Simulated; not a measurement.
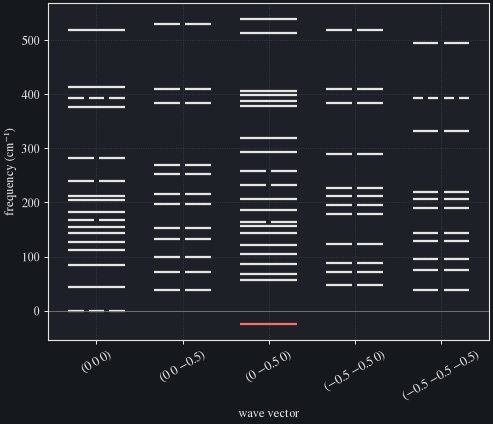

The picture above shows the phonon frequencies at several wave vectors (in fractions of the reciprocal vectors of the given cell) for YF₃, space group Fdd2 (No. 43) (cell built by us, not taken from a database). Imaginary frequencies are drawn as negative.

Structure:
```xyz
8
Lattice="2.1137 -5.5967 -0.0079 2.1137 5.5967 -0.0079 -2.0909 0.0000 6.0850" Properties=species:S:1:pos:R:3 pbc="T T T"
Y     2.1137   -5.5529   -0.0079
Y     1.0682   -2.7546    3.0346
F     2.1137   -0.5581   -0.0079
F     0.8759   -3.9220    4.8772
F     0.2061   -1.1236    1.8411
F     1.9303   -1.1236    4.2281
F     1.2606   -3.9220    1.1920
F     1.0682    2.2403    3.0346
```

How it was computed, with an electronic-structure code: harmonic phonon frequencies at the irreducible points of a q mesh with atoms at rest in the given cell, q in fractions of the reciprocal cell vectors, no long-range term at q = 0, imaginary frequencies are negative, the first points where there are many; plane waves with PAW datasets. Level: PBE, no spin polarisation.

- wave cutoff: 420 eV
- k mesh: 6×6×6
- occupations: fixed
- pressure: 0 GPa
- phonon method: linear response
- q mesh: 2×2×2

### What do the frequencies say about stability?

Imaginary modes appear at (0 −0.5 0), the softest at 25.4i cm⁻¹, so the structure is dynamically unstable.

### Where does the highest mode lie?

The highest mode among the wave vectors computed lies at 539.8 cm⁻¹, at (0 −0.5 0) (at the zone centre itself the field of polar modes is left out).

Keep in mind: structure snapped to symmetry; vibrations at or below zero.

Time and hardware: the PBE phonon run behind this took 22 min of wall time on 4 threads of Arm Neoverse V2, with a peak memory of 2.7 GiB. Command: `dft run input.yaml --threads 4 --pin off --max-ram 8192MiB --backend cpu --events-out ev --progress --plain --runs-dir out`. The host was shared, so the time is rough. The program was a development build.
